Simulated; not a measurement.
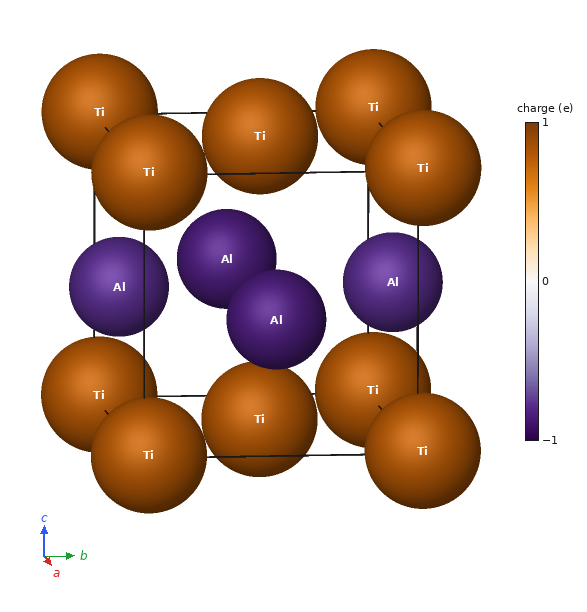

Drawn in the spheres-only manner and seen slightly off an axis. The wireframe shows the simulation cell. The atoms of this TiAl cell are coloured by their Bader charge.

Run with an electronic-structure code, DFT, PAW plane waves, PBE+U, spin-orbit and these settings: a cutoff energy of 420 eV, a 5×5×4 sampling of the Brillouin zone, Fermi-Dirac smearing of 0.1 eV, U_eff = 4.43 eV on Ti d, spinor wavefunctions. The state is ferromagnetic. The pressure of the cell is 12 GPa.

Which way does the charge move?

Answer. Most positive: Ti; most negative: Al. Charges: about Ti +0.8 e; Al -0.8 e.

Shown is a known structure type with the cell strained and the atoms shaken on purpose, as it stood before any relaxation. It went into a calculation with the program.

At this level of theory the cell isn't at rest (compressed, at 12 GPa and force components up to 1.3 eV/Å), so its distances can differ from those at equilibrium, the more so the softer the solid, and its magnetic state may change on relaxation.

Run time: the run behind this (4 atoms in its input) took 2.2 min of wall time on 2 threads (processor not recorded). The program was a development build.
